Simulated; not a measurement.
**linear Co chain: how converged is the conductance?**

Aim: which of lead length, box width, cutoff and smearing moves the conductance, and what does each cost?

Calculated with an electronic-structure code; DFT PBE, plane waves, PAW; relaxation of a chain's period, in the first sound run; inputs show where later runs differ.

## Step 1: Starting point

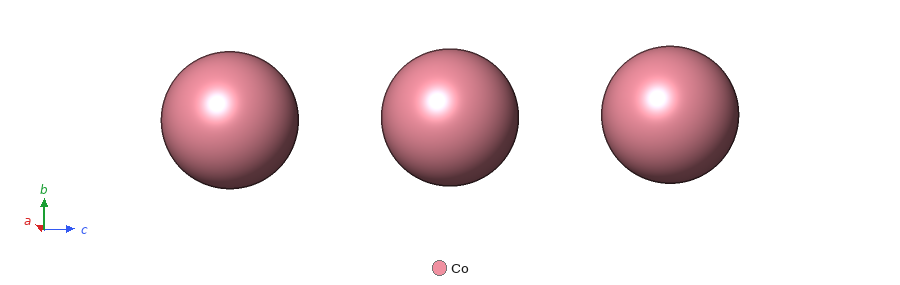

The starting structure, seen from the side, with the c axis across the page (cobalt pink). 1×1×2 cells are drawn. Some periodic images of atoms are drawn too.

The cell holds 1 atom: 1 Co. Cell: a = 7.500 Å, b = 7.500 Å, c = 2.344 Å, α = 90.0°, β = 90.0°, γ = 90.0°. Vacuum lies along a and b. The structure's axis is c.

## Step 2: Relaxing the period

Band widths follow the bond lengths, so the chain is relaxed first. The atoms and the third cell vector are free; the box across stays fixed as vacuum. Moments are seeded so that a magnetic state can form if it lies lower. A Fermi-Dirac smearing is set since the result may be a metal. The pressure printed is a third of the stress's trace over the whole box, vacuum included; only the stress along the axis is relaxed.

Contents of input.yaml:

```yaml
crystal:
  lattice:
    - [7.5, 0.0, 0.0]
    - [0.0, 7.5, 0.0]
    - [0.0, 0.0, 2.3436]
  atoms:
    - { symbol: Co, position: [0.5, 0.5, 0.0], spin: 2.0 }
magnetization:
  spin_polarized: true
kpoints:
  mp_grid: { grid: [1, 1, 35] }
scf:
  occupations: { method: fermi_dirac, width: 0.05 }
hamiltonian:
  xc: pbe
relax:
  cell: { fix: [a, b, alpha, beta, gamma] }
  max_steps: 60
```

Command:

```console
dft run input.yaml --threads 4 --pin off --max-ram 8192MiB --backend cpu --events-out ev --progress --plain --runs-dir out
```

Numbers of over 12 decimals in the logs are rounded to 6 here.

The log of the run:

```text
Engine: dft, x86_64-unknown-linux-gnu
Pseudopotentials: kind: paw
Pseudopotential: Co, paw, valence charge 17, recommended cutoff 420 eV (normal), Co.paw
Functional definition: PBE
  parameter kappa = 0.804
  parameter beta = 0.066725
  exchange = pbe_x(kappa = kappa, mu = beta*pi^2/3)
  correlation = pbe_c(beta = beta)
Crystal: 1 atoms, lattice volume = 131.827 Å³
Basis set: ecut = 420 eV, 2551 PW (Γ), exchange–correlation on 108×108×32 points (8 copies of the dense FFT grid, shifted against one another)
Bands: 14, of which v1, the nominal top of the filled ones, is band 9 counted from 1 (8 counted from 0)
Symmetry: 16 space group operations
Space group: P4/mmm (ITA 123), of the structure as read, at distance tolerance 5.1e-5 Å
Magnetic group: BNS 123.339 (UNI 999), of the structure as read, at distance tolerance 5.1e-5 Å
k-points: 18 of 35
Non-local potential: Co, projectors of the file, l = 0: 3, l = 1: 2, l = 2: 3, l = 3: 1
PAW form: soft (Blöchl's): semilocal exchange-correlation on the pseudo side does not see the compensation charge
PAW one-centre angular grid: Co, 590 points (default); XC on 64 Gauss nodes
Initial density: superposition of atomic densities (neutral atoms: chi_scale 0, normalization atom)
Starting moments: Σ|m| = 2 μB on 1 of 1 site
Initial wavefunctions: pseudopotential atomic-orbital guess
Functional: x = pbe(κ = 0.804, μ = 0.219515), c = pbe(β = 0.066725)
SCF iter   1: F=—  HF=-5121.957081 eV  |F-HF|=—  |Δ(HF+E_count)|=         —  Δρ=3.24e-2 (↑3.24e-2 ↓8.72e-3)  dr2=1.32e0  dr2_m=3.87e-1  M=2.321 μB ∫|m|=2.327 μB  β_m=0.30  ethr=3.10e-3  ⟨swp⟩=5.2  Hψ=2929  notcnv=0
Mixer restart at iter 1: flushing history
preconditioner: auto → LDOS  [metal: Δε(μ)=0.033 eV  Ē_g=6.197 eV  σ=0.050 eV  W_gap=0.16  n_scr=20 (ndim 8)  ℏωp=9.7 eV  f_vac=0.695  D(μ)=4.23/eV (n_scr^D=24)]
spin=Collinear: LDOS preconditioning applied to the charge; magnetization (m = ρ↑ − ρ↓) channel mixes plain (no charge-response kernel on spin).
SCF iter   2: F=—  HF=-5122.360995 eV  |F-HF|=—  |Δ(HF+E_count)|=   4.04e-1  Δρ=1.81e-2 (↑1.81e-2 ↓9.92e-3)  dr2=3.67e-1  dr2_m=2.10e-1  M=2.332 μB ∫|m|=2.344 μB  β_m=0.52  ethr=3.10e-3  ⟨swp⟩=2.4  Hψ=1142  notcnv=0  defer=7
SCF iter   3: F=—  HF=-5122.819580 eV  |F-HF|=—  |Δ(HF+E_count)|=   4.59e-1  Δρ=3.49e-3 (↑3.49e-3 ↓2.59e-3)  dr2=1.77e-2  dr2_m=8.53e-3  M=2.313 μB ∫|m|=2.341 μB  β_m=0.60  ethr=2.16e-3  ⟨swp⟩=3.0  Hψ=941  notcnv=0  defer=7
SCF iter   4: F=—  HF=-5123.197334 eV  |F-HF|=—  |Δ(HF+E_count)|=         —  Δρ=2.05e-2 (↑1.70e-3 ↓2.05e-2)  dr2=8.03e-2  dr2_m=1.29e-1  M=2.313 μB ∫|m|=2.337 μB  β_m=1.00  ethr=1.04e-4  ⟨swp⟩=2.5  Hψ=1084  notcnv=0  defer=7
Mixer restart at iter 4: flushing history
SCF iter   5: F=—  HF=-5122.993379 eV  |F-HF|=—  |Δ(HF+E_count)|=   2.04e-1  Δρ=1.18e-3 (↑8.79e-4 ↓1.18e-3)  dr2=4.09e-4  dr2_m=1.15e-3  M=2.308 μB ∫|m|=2.330 μB  β_m=0.60  ethr=2.94e-4  ⟨swp⟩=2.5  Hψ=1029  notcnv=0  defer=7
SCF iter   6: F=—  HF=-5122.994340 eV  |F-HF|=—  |Δ(HF+E_count)|=   9.61e-4  Δρ=6.57e-4 (↑6.57e-4 ↓4.28e-4)  dr2=1.35e-4  dr2_m=3.03e-4  M=2.309 μB ∫|m|=2.330 μB  β_m=0.80  ethr=2.41e-6  ⟨swp⟩=2.1  Hψ=1229  notcnv=0  defer=8
SCF iter   7: F=—  HF=-5122.994691 eV  |F-HF|=—  |Δ(HF+E_count)|=   3.51e-4  Δρ=4.65e-4 (↑2.32e-4 ↓4.65e-4)  dr2=3.06e-4  dr2_m=1.91e-5  M=2.308 μB ∫|m|=2.328 μB  β_m=0.66  ethr=7.93e-7  ⟨swp⟩=2.0  Hψ=982  notcnv=0  defer=8
SCF iter   8: F=—  HF=-5122.994620 eV  |F-HF|=—  |Δ(HF+E_count)|=   7.15e-5  Δρ=3.64e-5 (↑3.64e-5 ↓3.23e-5)  dr2=8.31e-7  dr2_m=9.32e-7  M=2.308 μB ∫|m|=2.329 μB  β_m=0.83  ethr=7.93e-7  ⟨swp⟩=2.4  Hψ=940  notcnv=0  defer=8
SCF iter   9: F=—  HF=-5122.994622 eV  |F-HF|=—  |Δ(HF+E_count)|=   1.88e-6  Δρ=3.75e-6 (↑3.61e-6 ↓3.75e-6)  dr2=1.46e-8  dr2_m=6.67e-9  M=2.309 μB ∫|m|=2.329 μB  β_m=0.79  ethr=4.89e-9  ⟨swp⟩=2.0  Hψ=925  notcnv=0  defer=8
SCF iter  10: F=-5122.994622 eV  HF=-5122.994622 eV  |F-HF|=3.35e-9  |Δ(HF+E_count)|=   2.28e-8  Δρ=2.79e-6 (↑9.44e-7 ↓2.79e-6)  dr2=5.69e-9  dr2_m=2.13e-9  M=2.309 μB ∫|m|=2.329 μB  ethr=8.59e-11  ⟨swp⟩=1.9  Hψ=1578  notcnv=0
SCF 1 converged in 10 iterations: F = -5122.994622 eV  dr2 = 5.69e-9
  greatest PAW one-centre occupation: 1.003 electrons in one spin orbital (limit 2), on the Co atom at site 0 (counted from 0), in its partial waves of l = 1
relax step   1: F+E_penalty+E_count = -5122.99462154 eV  Δ(F+E_penalty+E_count) = +0.000e0 eV  max|allowed force component| = 0.000e0 eV/Å  Δτ_max = 0.0000 Å  P = -0.761 GPa  Ω = 131.827 Å³  fix = [a, b, alpha, beta, gamma]  reactions: a -0.154, b -0.154 GPa  (10 SCF iters, dr2 threshold 1.00e-7 eV, accepted)
Crystal: 1 atoms, lattice volume = 129.398 Å³
Basis set: ecut = 420 eV, 2527 PW (Γ), exchange–correlation on 108×108×32 points (8 copies of the dense FFT grid, shifted against one another)
Initial density: handed on by an earlier stage of this run
Starting moments: Σ|m| = 2 μB on 1 of 1 site; this step starts from the density that it was given
Initial wavefunctions: those handed on with the density
iter 1 solved again at ethr=4.39e-6 eV; its pass at ethr=3.10e-3 eV (dr2=7.46e-4 eV) is discarded
SCF iter   1: F=—  HF=-5123.019897 eV  |F-HF|=—  |Δ(HF+E_count)|=         —  Δρ=7.72e-4 (↑4.27e-4 ↓7.72e-4)  dr2=9.13e-4  dr2_m=1.10e-4  M=2.307 μB ∫|m|=2.326 μB  β_m=0.65  ethr=4.39e-6  ⟨swp⟩=2.2  Hψ=3413  notcnv=0
preconditioner: auto → Resta (q_TF=auto, 1.945 Å⁻¹)  ε∞=3.5  [insulator: Δε(μ)=0.138 eV  Ē_g=6.191 eV  σ=0.050 eV  W_gap=0.59  n_scr=20 (ndim 8)  ℏωp=9.8 eV  f_vac=0.718  D(μ)=1.08/eV (n_scr^D=8)  ε∞_Penn≈3.5  vacuum switching on, ρ_ref=2.8e-3 e/Å³]
spin=Collinear: Resta preconditioning applied to the charge; magnetization (m = ρ↑ − ρ↓) channel mixes plain (no charge-response kernel on spin).
SCF iter   2: F=—  HF=-5123.019701 eV  |F-HF|=—  |Δ(HF+E_count)|=   1.96e-4  Δρ=6.20e-4 (↑6.20e-4 ↓5.15e-4)  dr2=9.63e-4  dr2_m=1.33e-5  M=2.305 μB ∫|m|=2.324 μB  β_m=0.36  ethr=4.39e-6  ⟨swp⟩=2.0  Hψ=994  notcnv=0
SCF iter   3: F=—  HF=-5123.019792 eV  |F-HF|=—  |Δ(HF+E_count)|=   9.06e-5  Δρ=1.95e-4 (↑1.54e-4 ↓1.95e-4)  dr2=1.25e-4  dr2_m=1.18e-5  M=2.305 μB ∫|m|=2.324 μB  β_m=0.64  ethr=4.39e-6  ⟨swp⟩=2.0  Hψ=704  notcnv=0
SCF iter   4: F=—  HF=-5123.020188 eV  |F-HF|=—  |Δ(HF+E_count)|=   3.96e-4  Δρ=2.13e-4 (↑2.81e-5 ↓2.13e-4)  dr2=6.21e-5  dr2_m=1.54e-5  M=2.302 μB ∫|m|=2.321 μB  β_m=0.54  ethr=7.36e-7  ⟨swp⟩=2.0  Hψ=834  notcnv=0
[...]
SCF iter   4: F=—  HF=-5123.038642 eV  |F-HF|=—  |Δ(HF+E_count)|=   2.42e-4  Δρ=3.19e-4 (↑1.16e-4 ↓3.19e-4)  dr2=1.07e-4  dr2_m=2.21e-5  M=2.229 μB ∫|m|=2.255 μB  β_m=0.78  ethr=1.04e-6  ⟨swp⟩=2.0  Hψ=976  notcnv=0
SCF iter   5: F=—  HF=-5123.038628 eV  |F-HF|=—  |Δ(HF+E_count)|=   1.44e-5  Δρ=3.70e-5 (↑1.82e-5 ↓3.70e-5)  dr2=7.56e-7  dr2_m=6.82e-7  M=2.230 μB ∫|m|=2.255 μB  β_m=0.87  ethr=6.32e-7  ⟨swp⟩=2.0  Hψ=835  notcnv=0
SCF iter   6: F=—  HF=-5123.038631 eV  |F-HF|=—  |Δ(HF+E_count)|=   3.52e-6  Δρ=5.31e-6 (↑5.31e-6 ↓5.19e-6)  dr2=4.23e-8  dr2_m=8.58e-9  M=2.229 μB ∫|m|=2.255 μB  β_m=0.94  ethr=4.45e-9  ⟨swp⟩=2.0  Hψ=1007  notcnv=0
SCF iter   7: F=-5123.038631 eV  HF=-5123.038631 eV  |F-HF|=1.96e-9  |Δ(HF+E_count)|=   4.04e-8  Δρ=2.55e-6 (↑1.39e-6 ↓2.55e-6)  dr2=6.60e-9  dr2_m=1.71e-9  M=2.229 μB ∫|m|=2.255 μB  ethr=2.49e-10  ⟨swp⟩=2.5  Hψ=1688  notcnv=0
SCF 3 converged in 7 iterations: F = -5123.038631 eV  dr2 = 6.60e-9
relax step   3: F+E_penalty+E_count = -5123.03863107 eV  Δ(F+E_penalty+E_count) = -1.832e-2 eV  max|allowed force component| = 0.000e0 eV/Å  Δτ_max = 0.0000 Å  P = +0.038 GPa  Ω = 123.994 Å³  energy of the carried Pulay correction = +7.926e-4 eV  fix = [a, b, alpha, beta, gamma]  reactions: a -0.153, b -0.153 GPa  (7 SCF iters, dr2 threshold 1.00e-7 eV, accepted)
[...]
relax step   4: F+E_penalty+E_count = -5123.03987045 eV  Δ(F+E_penalty+E_count) = -1.239e-3 eV  max|allowed force component| = 0.000e0 eV/Å  Δτ_max = 0.0000 Å  P = -0.124 GPa  Ω = 125.267 Å³  energy of the carried Pulay correction = +6.605e-4 eV  fix = [a, b, alpha, beta, gamma]  reactions: a -0.153, b -0.153 GPa  (9 SCF iters, dr2 threshold 1.00e-7 eV, accepted)
[...]
relax step   5: F+E_penalty+E_count = -5123.03992483 eV  Δ(F+E_penalty+E_count) = -5.438e-5 eV  max|allowed force component| = 0.000e0 eV/Å  Δτ_max = 0.0000 Å  P = -0.103 GPa  Ω = 125.095 Å³  energy of the carried Pulay correction = +6.782e-4 eV  fix = [a, b, alpha, beta, gamma]  reactions: a -0.153, b -0.153 GPa  (8 SCF iters, dr2 threshold 1.07e-8 eV, accepted)
Basis set: ecut = 420 eV, 2463 PW (Γ), exchange–correlation on 108×108×30 points (8 copies of the dense FFT grid, shifted against one another)
Initial wavefunctions: pseudopotential atomic-orbital guess (no wavefunctions were taken with the density)
iter 1 solved again at ethr=1.92e-7 eV; its pass at ethr=3.10e-3 eV (dr2=3.26e-5 eV) is discarded
SCF iter   1: F=—  HF=-5123.039273 eV  |F-HF|=—  |Δ(HF+E_count)|=         —  Δρ=5.70e-5 (↑4.62e-5 ↓5.70e-5)  dr2=1.39e-6  dr2_m=2.36e-7  M=2.246 μB ∫|m|=2.270 μB  β_m=0.65  ethr=1.92e-7  ⟨swp⟩=3.1  Hψ=4335  notcnv=0
preconditioner: auto → Resta (q_TF=auto, 1.956 Å⁻¹)  ε∞=3.4  [insulator: Δε(μ)=0.140 eV  Ē_g=6.382 eV  σ=0.050 eV  W_gap=0.52  n_scr=20 (ndim 8)  ℏωp=10.0 eV  f_vac=0.721  D(μ)=1.17/eV (n_scr^D=8)  ε∞_Penn≈3.4  vacuum switching on, ρ_ref=3.0e-3 e/Å³]
spin=Collinear: Resta preconditioning applied to the charge; magnetization (m = ρ↑ − ρ↓) channel mixes plain (no charge-response kernel on spin).
SCF iter   2: F=—  HF=-5123.039272 eV  |F-HF|=—  |Δ(HF+E_count)|=   1.30e-6  Δρ=1.98e-5 (↑1.41e-5 ↓1.98e-5)  dr2=2.96e-7  dr2_m=2.49e-8  M=2.246 μB ∫|m|=2.270 μB  β_m=0.63  ethr=8.16e-9  ⟨swp⟩=2.8  Hψ=837  notcnv=0
SCF iter   3: F=—  HF=-5123.039272 eV  |F-HF|=—  |Δ(HF+E_count)|=   3.60e-8  Δρ=1.32e-5 (↑1.22e-5 ↓1.32e-5)  dr2=3.62e-7  dr2_m=9.02e-10  M=2.246 μB ∫|m|=2.270 μB  β_m=0.49  ethr=1.74e-9  ⟨swp⟩=2.3  Hψ=743  notcnv=0
SCF iter   4: F=—  HF=-5123.039272 eV  |F-HF|=—  |Δ(HF+E_count)|=   3.69e-8  Δρ=4.45e-6 (↑7.72e-7 ↓4.45e-6)  dr2=1.47e-8  dr2_m=6.59e-9  M=2.246 μB ∫|m|=2.270 μB  β_m=0.75  ethr=1.74e-9  ⟨swp⟩=2.3  Hψ=755  notcnv=0
SCF iter   5: F=—  HF=-5123.039272 eV  |F-HF|=—  |Δ(HF+E_count)|=   5.11e-8  Δρ=2.62e-6 (↑2.62e-6 ↓1.62e-6)  dr2=1.06e-8  dr2_m=5.60e-10  M=2.246 μB ∫|m|=2.269 μB  β_m=0.87  ethr=8.66e-11  ⟨swp⟩=2.0  Hψ=825  notcnv=0
SCF iter   6: F=—  HF=-5123.039272 eV  |F-HF|=—  |Δ(HF+E_count)|=  3.53e-10  Δρ=7.50e-7 (↑7.50e-7 ↓2.88e-7)  dr2=3.88e-10  dr2_m=1.53e-10  M=2.246 μB ∫|m|=2.269 μB  β_m=0.94  ethr=6.25e-11  ⟨swp⟩=2.0  Hψ=659  notcnv=0
SCF iter   7: F=—  HF=-5123.039272 eV  |F-HF|=—  |Δ(HF+E_count)|=   6.38e-9  Δρ=1.89e-7 (↑9.87e-8 ↓1.89e-7)  dr2=2.36e-11  dr2_m=2.13e-11  M=2.246 μB ∫|m|=2.269 μB  β_m=0.97  ethr=2.28e-12  ⟨swp⟩=2.0  Hψ=812  notcnv=0
SCF iter   8: F=—  HF=-5123.039272 eV  |F-HF|=—  |Δ(HF+E_count)|=  1.56e-10  Δρ=6.57e-8 (↑2.08e-8 ↓6.57e-8)  dr2=4.68e-12  dr2_m=1.75e-12  M=2.246 μB ∫|m|=2.269 μB  β_m=0.98  ethr=1.00e-12  ⟨swp⟩=2.0  Hψ=638  notcnv=0
SCF iter   9: F=-5123.039272 eV  HF=-5123.039272 eV  |F-HF|=6.37e-12  |Δ(HF+E_count)|=  1.46e-11  Δρ=4.96e-8 (↑1.21e-8 ↓4.96e-8)  dr2=3.18e-12  dr2_m=5.87e-13  M=2.246 μB ∫|m|=2.269 μB  ethr=1.00e-12  ⟨swp⟩=4.1  Hψ=1913  notcnv=0
SCF 6 converged in 9 iterations: F = -5123.039272 eV  dr2 = 3.18e-12
relax step   6: F+E_penalty+E_count = -5123.03927201 eV  Δ(F+E_penalty+E_count) = +6.528e-4 eV  max|allowed force component| = 0.000e0 eV/Å  Δτ_max = 0.0000 Å  P = -0.103 GPa  Ω = 125.095 Å³  fix = [a, b, alpha, beta, gamma]  reactions: a -0.153, b -0.153 GPa  stress off target by 3.32e-3 GPa on what of the cell is left free  SCF on the basis re-selected at this cell (its energy is not comparable with the rows above)  (9 SCF iters)
basis re-selected at this cell: Δ(F+E_penalty+E_count) = +6.528e-4 eV, ΔP = +0.000 GPa vs the last step (what re-selecting the basis moved, of the pressure what is left beyond the Pulay correction that the steps carried, after the strain that the cell walked since its last selection, with what the two solves' SCF thresholds leave and, on support functions, any second-order correction that the steps lacked; it is no measure of the basis error at this ecutwfc). The dense FFT grid was sized anew with the basis: this SCF ran on 54×54×15 points, the steps before it on 54×54×16, so part of this shift can come from that change (see relax.cell in the input reference). [rest of the remark cut]
SCF converged after 9 iterations
Magnetization: 2.2457 μB (9.6228 up, 7.3772 down)
Absolute magnetization: 2.2694 μB (∫|ρ↑−ρ↓|, with the PAW one-centre terms)
Spin contamination: 0.0126 ħ² per cell (⟨S²⟩ above its minimum at these occupations)
Per-site moments (μB) at R_I (Å): [(2.062752, 0.917367)]
Free energy (F): -5123.039272 eV
Harris-Foulkes:  -5123.039272 eV  (|F-HF|=6.37e-12)
Internal energy: -5123.029349 eV  (E = F + TS)
E sigma→0 (E₀):  -5123.034311 eV
Entropy (-TS):   -0.009923 eV (-9.923 meV/atom)
Fermi energy:    -2.358062 eV
--- Per-component energies (eV) ---
  E_band       = -593.996406
  E_kinetic    = 450.531634
  E_local      = -7124.904629  (includes V_loc(G=0)·N_el)
  E_nonlocal   = 464.940795
  E_hartree    = 3158.656276
  E_xc         = -154.341065
  E_vxc        = -198.677172  (∫ρ·V_xc dr)
  E_paw        = -1523.393280  (= ΣΔE_a)
  E_vpaw       = -503.199484  (= ΣTr[D̂ρ^β])
  E_aug_tail   = 0.000082  (compensation charges beyond the density's cutoff)
  E_ewald      = -394.519162
  E_smearing   = -0.009923  (= −TS)
  E_closure    = 0.000000  (closes the sum)
  Σ components = -5123.039272   (vs F -5123.039272, Δ=0.00e0)
--- Forces (eV/Å), atoms counted from 1 ---
  atom   1  Co     0.00000000     0.00000000     0.00000000
  max |Σ_I F_I| component: 4.04e-28 eV/Å
--- Stress (GPa, compression-positive) ---
       -0.152681       0.000000       0.000000
        0.000000      -0.152681       0.000000
        0.000000       0.000000      -0.003323
  P = ⅓ Tr σ = -0.1029 GPa (-1.029 kbar)
--- Relaxed structure (5 steps of the walk, 5 accepted, 1 SCFs on fresh bases) ---
  F+E_penalty+E_count = -5123.03927201 eV   max|allowed force component| = 0.000e0 eV/Å   (the final SCF, on the basis selected at the relaxed cell)
  cell:  # Å, volume = 125.0955 Å³
    - [7.5, 0.0, 0.0]
    - [0.0, 7.5, 0.0]
    - [0.0, 0.0, 2.223919]
  atoms:
    - { symbol: Co, position: [0.5, 0.5, 0.0] }
```

The job ended after 4 s (4 threads of Intel Xeon 6975P-C (Granite Rapids), shared host; peak memory 0.46 GiB).

The steps of the relaxation:

| step | energy less that of the first step (eV) | largest force component (eV/Å) | pressure (GPa) | volume (Å³) |
| --- | --- | --- | --- | --- |
| 1 | 0.0000 | 0.0000 | -0.76 | 131.83 |
| 2 | -0.0257 | 0.0000 | -0.56 | 129.40 |
| 3 | -0.0440 | 0.0000 | 0.04 | 123.99 |
| 4 | -0.0452 | 0.0000 | -0.12 | 125.27 |
| 5 | -0.0453 | 0.0000 | -0.10 | 125.10 |
| 6* | -0.0446 | 0.0000 | -0.10 | 125.10 |

Relaxation steps marked * repeat the geometry before them on a plane-wave basis chosen anew for their cell, so energy and pressure can jump there.

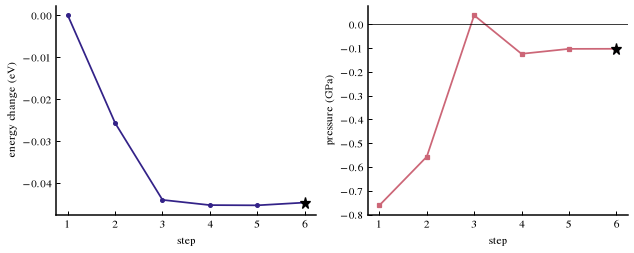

Energy and pressure along the relaxation. Stars mark steps on a basis chosen anew.

| cell as run | before | after | change |
| --- | --- | --- | --- |
| c (Å) | 2.344 | 2.224 | -5.1 % |

The relaxed structure:

```xyz
1
Lattice="7.5000 0.0000 0.0000 0.0000 7.5000 0.0000 0.0000 0.0000 2.2239" Properties=species:S:1:pos:R:3
Co    3.7500    3.7500    0.0000
```

Numbers from this step:

```
energy at zero smearing    : -5123.0343 eV
total moment               : 2.246 μB
absolute moment            : 2.269 μB
cell length along the wire : 2.224 Å
```

Site moment by atom:

| atom | site moment (μB) |
| --- | --- |
| Co1 | 2.06 |

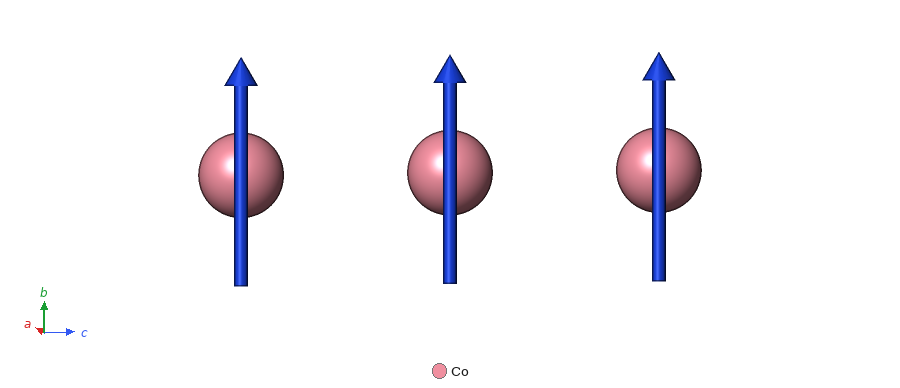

Site moment as arrows, the longest 2.06 μB. Up and down stand for the sign. Arrows give size and sign along the axis of quantisation, drawn up and down the page. 1×1×2 cells are drawn. Some periodic images of atoms are drawn too.

The cell's length comes to 2.224 Å with an absolute moment of 2.27 μB a cell.

(Continued in part 2 of 5.)

[Logs are printed without paths, hosts, clocks, repeated set-up lines and the standing remarks that a program may print on its own settings, such as how far it seeks lower states.]

[Hosts, paths, dates, database ids (printed as entryN), source tags and the programs' standing remarks are cut or masked in the printed files.]
